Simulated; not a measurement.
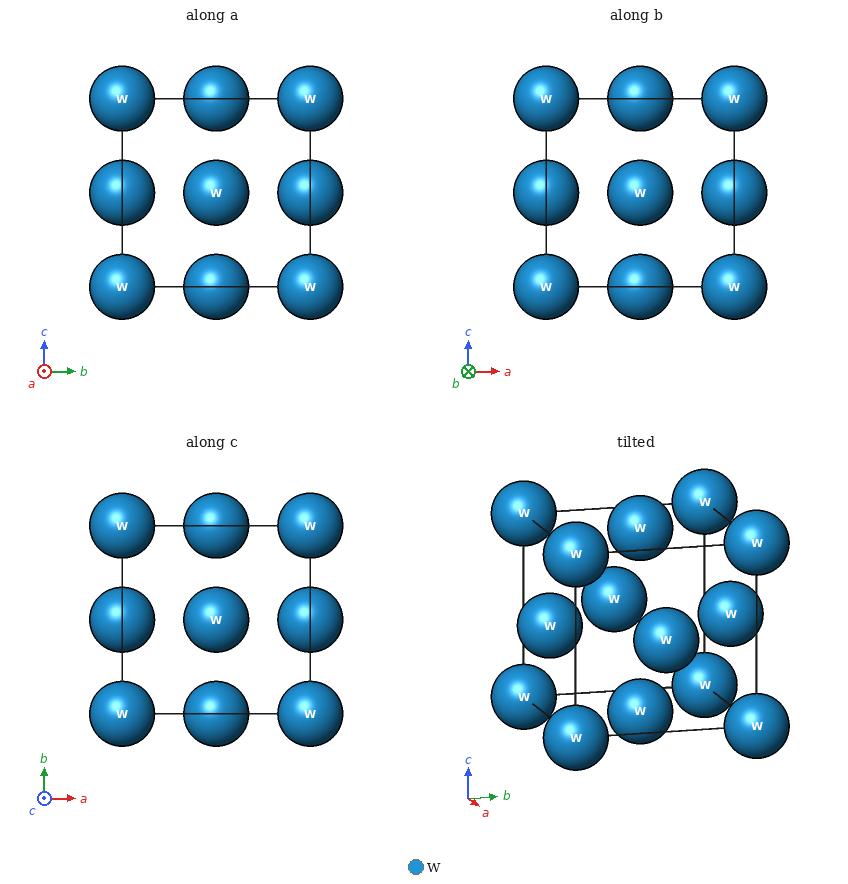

Structure drawing (spheres-only), viewed along the a axis, along the b axis, along the c axis and slightly off an axis. The lines enclose the conventional unit cell; boundary atoms appear with their images.

Lattice parameters: a = 4.0365 Å, b = 4.0365 Å, c = 4.0365 Å, α = 90.000°, β = 90.000°, γ = 90.000°.

### Convert the drawing into a CIF with its space group and independent sites.

```cif
data_structure
_symmetry_space_group_name_H-M 'F m -3 m'
_symmetry_Int_Tables_number 225
_cell_length_a 4.0365
_cell_length_b 4.0365
_cell_length_c 4.0365
_cell_angle_alpha 90.000
_cell_angle_beta 90.000
_cell_angle_gamma 90.000
_cell_volume 65.77
loop_
_atom_site_label
_atom_site_type_symbol
_atom_site_symmetry_multiplicity
_atom_site_Wyckoff_symbol
_atom_site_fract_x
_atom_site_fract_y
_atom_site_fract_z
_atom_site_occupancy
W1 W 4 a 0.0000 0.0000 0.0000 1
```

Provenance: a structure type filled with this element by a generator (whether the element takes this form wasn't checked). The structure drawn was relaxed with DFT, PBE, PAW with the program's default frozen-core files, scalar-relativistic.

Cost: the run behind this needed 6.5 s of wall time on one thread (processor not recorded). The program was a development build.
